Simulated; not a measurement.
In₄Sb₃As

Input file:

```
crystal:
  lattice:
    - [4.6166896814, 0.0, 0.0]
    - [0.0, 4.6166896814, 0.0]
    - [0.0, 0.0, 13.029605957]
  atoms:
    - { symbol: In, position: [0.5, 0.0, 0.8706841908] }
    - { symbol: In, position: [0.0, 0.5, 0.1293158092] }
    - { symbol: In, position: [0.5, 0.0, 0.38730839] }
    - { symbol: In, position: [0.0, 0.5, 0.61269161] }
    - { symbol: Sb, position: [0.0, 0.0, 0.0] }
    - { symbol: Sb, position: [0.5, 0.5, 0.2582340561] }
    - { symbol: Sb, position: [0.5, 0.5, 0.7417659439] }
    - { symbol: As, position: [0.0, 0.0, 0.5] }
basis:
  ecutwfc: 420
kpoints:
  mp_grid: { grid: [8, 8, 4] }
  band_path:
    path:
      - [[0.0, 0.0, 0.0], [0.0, 0.5, 0.0], [0.5, 0.5, 0.0], [0.0, 0.0, 0.0], [0.0, 0.0, 0.5], [0.0, 0.5, 0.5], [0.5, 0.5, 0.5], [0.0, 0.0, 0.5]]
      - [[0.0, 0.5, 0.0], [0.0, 0.5, 0.5]]
      - [[0.5, 0.5, 0.0], [0.5, 0.5, 0.5]]
    npoints: 14
hamiltonian:
  xc: pbe
scf:
  occupations: { method: gaussian, width: 0.1 }
  n_extra_bands: 20
output:
  forces: true
  stress: true
  eigenvalues: true
  populations: true
  dos: { projected: true, de: 0.02, nscf_kmesh: { grid: [10, 10, 5] } }
  bader: true
  write_density: true
  write_potential: true
  elf: true
  volumetric_format: npy
```

Launched as:

```sh
dft run input.yaml --threads 1 --pin off --max-ram 2560MiB --backend cpu --events-out ev --progress --plain --runs-dir out
```

Below, planes, directions and counts refer to the conventional cell (a = 4.62 Å, b = 4.62 Å, c = 13.03 Å, α = 90.00°, β = 90.00°, γ = 90.00°).

Space group P-4m2; a structure generated by program, which may or may not match a known phase.

These are results of an electronic-structure code, DFT PBE, scalar-relativistic, plane waves, PAW, not measurements.

Core electrons are frozen (PAW), and the valence fields are smoothed inside the atomic spheres.

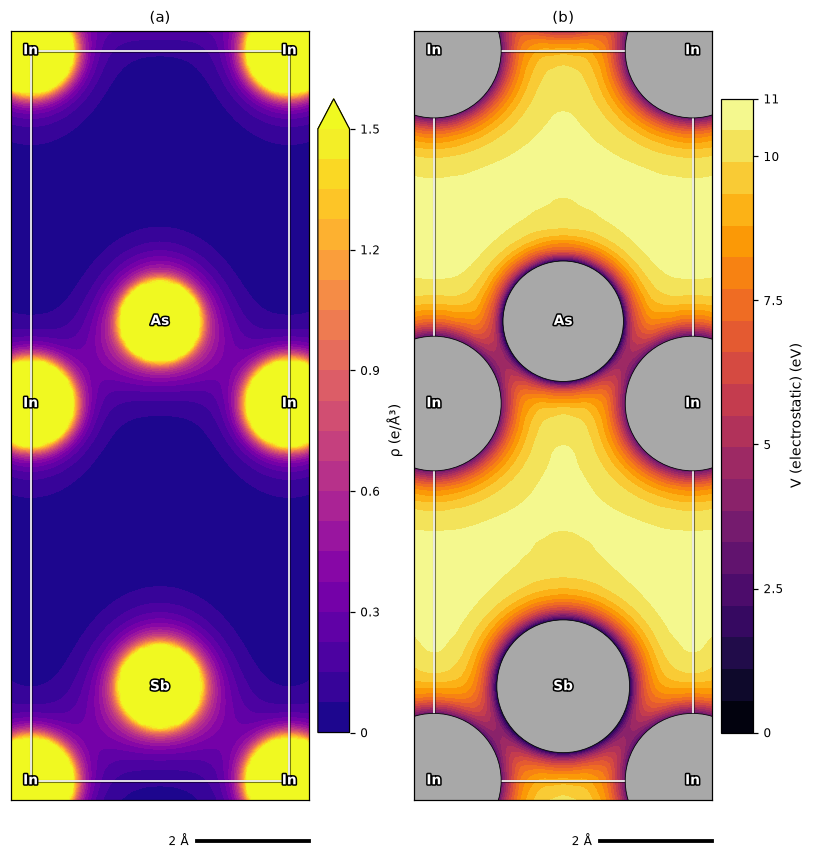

Figure 1. (a) valence pseudo-density; (b) electrostatic potential (local pseudopotential plus Hartree) felt by an electron on the (010) plane of the conventional cell. Grey discs cover the atomic cores in the potential map.

### What does the map show?

- Atoms in the plane: In, Sb and As.
- In–As (2.74 Å): ρ at the midpoint is about 0.35 e/Å³.
- In–Sb (2.86 Å): ρ is about 0.34 e/Å³ halfway.
- Between the atoms the lowest density in this plane is 0.007 e/Å³.
- Outside the cores the potential energy rises away from the atoms and is highest about 2.7 Å from the nearest atoms; its zero is arbitrary.

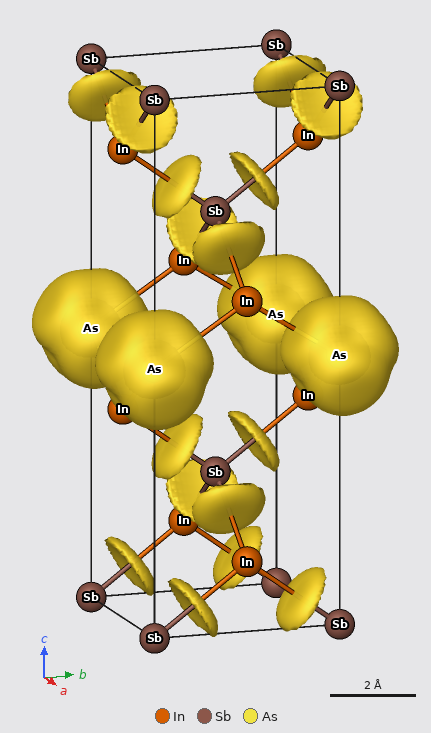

Figure 2. Isosurface of the electron localisation function at 0.6 (yellow), seen slightly off an axis. Core shells and regions of very low density are left out. Sticks mark near contacts.

### Describe the localisation domains.

The surface consists of twelve regions between bonded In–Sb atoms and one region on As in which the atom's valence shell and bonds are merged, counted in one cell of 8 atoms. Regions shared between cells count once. Along the contacts the grid gives the following. In–As (2.74 Å): the ELF peaks at about 0.75 between the atoms. In–Sb (2.85 Å): the ELF peaks at about 0.65 between the atoms.

### Does the calculation make it a metal, or give it a gap?

It has no gap at the Fermi level at this level of theory.

### How much charge does the calculation move between the atoms?

Electrons move from In towards Sb and As. Bader charges: In +0.46 to +0.59, Sb −0.46 and As −0.71 e.

Run time: the PBE single point behind this (8 atoms in its input) needed 12 min of wall time on one thread of Intel Xeon at 2.5 GHz (Skylake/Cascade Lake), with a peak memory of 1.7 GiB. The host was shared, and the program was a development build.
